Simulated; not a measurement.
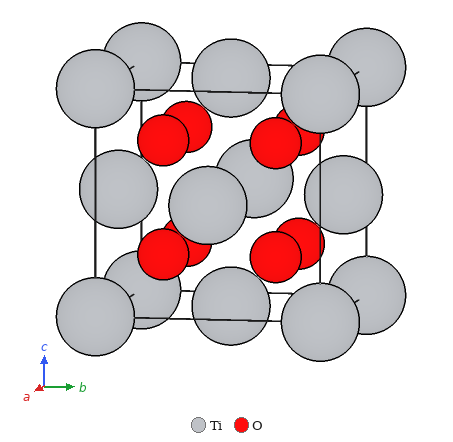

View slightly off an axis, drawn as a spheres-only model. The wireframe shows the conventional unit cell.

TiO$_{2}$, fluorite (CaF₂ type), space group Fm-3m (No. 225), a = 4.794 Å, b = 4.794 Å, c = 4.794 Å, α = 90.00°, β = 90.00°, γ = 90.00°. The model was built from a structure type filled with these elements by a generator (whether the compound takes this form wasn't checked). Earlier steps of the study may have refined or changed the cell and positions. The program was used for an electronic-structure calculation on it.

This one geometry was computed with an electronic-structure code (DFT, plane waves, PAW) at six levels of theory: r2SCANh, PBE0, LC-wPBE, dielectric-dependent PBE0 (fraction 1/eps_inf of PBE), PBE and HSE06. It was relaxed beforehand with r2SCAN.

Q: Which level gives the highest pressure at this volume, and what does that say about its equilibrium volume?

A: Highest: PBE (5.9 GPa), which points to the largest equilibrium volume. Lowest, with the smallest volume: LC-wPBE (-7.4 GPa). Levels within 0.5 GPa of each other can't be told apart.

Q: How does the band gap change with the level of theory?

A: PBE: a gap of 1.14 eV, indirect; dielectric-dependent PBE0 (fraction 1/eps_inf of PBE): a gap of 2.00 eV, indirect; r2SCANh: a gap of 2.33 eV, indirect; HSE06: a gap of 2.63 eV, indirect; PBE0: a gap of 3.35 eV, indirect; LC-wPBE: a gap of 7.71 eV, indirect.

Q: Collect the results in a table.

A:
| level | cutoff (eV) | k-mesh of the run's cell | gap (eV) | pressure (GPa) |
| --- | --- | --- | --- | --- |
| r2SCANh | 500 | 6×6×6 | 2.33 | -2.9 |
| PBE0 | 420 | 6×6×6 | 3.35 | -4.0 |
| LC-wPBE | 420 | 6×6×6 | 7.71 | -7.4 |
| dielectric-dependent PBE0 (fraction 1/eps_inf of PBE) | 420 | 6×6×6 | 2.00 | 1.8 |
| PBE | 420 | 10×10×10 | 1.14 | 5.9 |
| HSE06 | 420 | 6×6×6 | 2.63 | -3.9 |

Gaps are taken on the k-mesh, the band path or extra points of each run.

Run times: 6 timed runs behind this (inputs of 3 atoms) took 1.1 to 47 s of wall time each (median 34 s), on 2 threads of Arm Neoverse V1. Among them: PBE band structure, 1.1 s; LC-wPBE single point, 19 s; PBE0 single point, 33 s; HSE06 single point, 35 s; r2SCANh single point, 43 s. Launch command: `dft run input.yaml --threads 2 --pin off --max-ram 2211MiB --backend cpu --events-out ev --progress --plain --runs-dir out`. This isn't a like-for-like benchmark. The hosts were shared with other jobs. The program was a development build.
